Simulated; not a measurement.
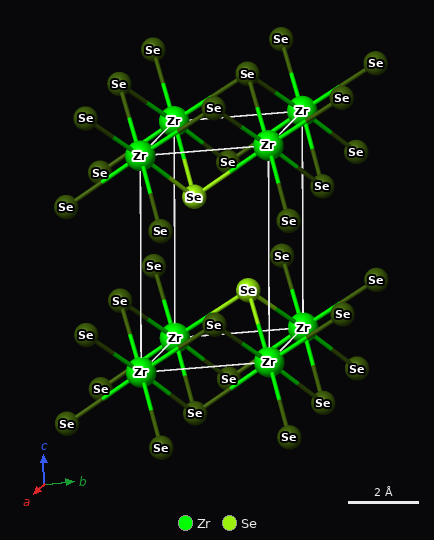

Ball-and-stick drawing of the structure, looking slightly off an axis. The lines enclose the unit cell; boundary atoms appear with their images. Atoms outside the box are added where they are bonded to one inside, in fainter colours.

ZrSe$_{2}$, a = 3.78 Å, b = 3.81 Å, c = 6.50 Å, α = 89.82°, β = 89.23°, γ = 119.58°.

Electronic-structure method: DFT r2SCAN, scalar-relativistic, plane waves, PAW. Parameters: a plane-wave cutoff of 500 eV, k-points on a 10×10×6 grid, Gaussian smearing of 0.05 eV, no spin polarisation.

> Is the electronic structure metallic or gapped?

A semiconductor at this level, with a gap of 0.71 eV on the k-mesh (the true edges may lie between mesh points, so the gap can be somewhat smaller).

> Would the cell expand or shrink if it could?

The computed pressure is -0.6 GPa (stretched: it would shrink). The stress isn't hydrostatic: its largest component is 2.3 GPa in size.

The cell started as a structure type known for this compound. The cell was then strained or its atoms displaced on purpose. It was the input of a calculation with the program.

Timing: the r2SCAN single point behind this (3 atoms in its input) needed 8.4 s of wall time on 4 threads of AMD EPYC 9R45 (Zen 5), with a peak memory of 1 GiB. Launch command: `dft run input.yaml --threads 4 --pin off --max-ram 7168MiB --backend cpu --events-out ev --progress --plain --runs-dir out`. The host was shared, and the program was a development build.
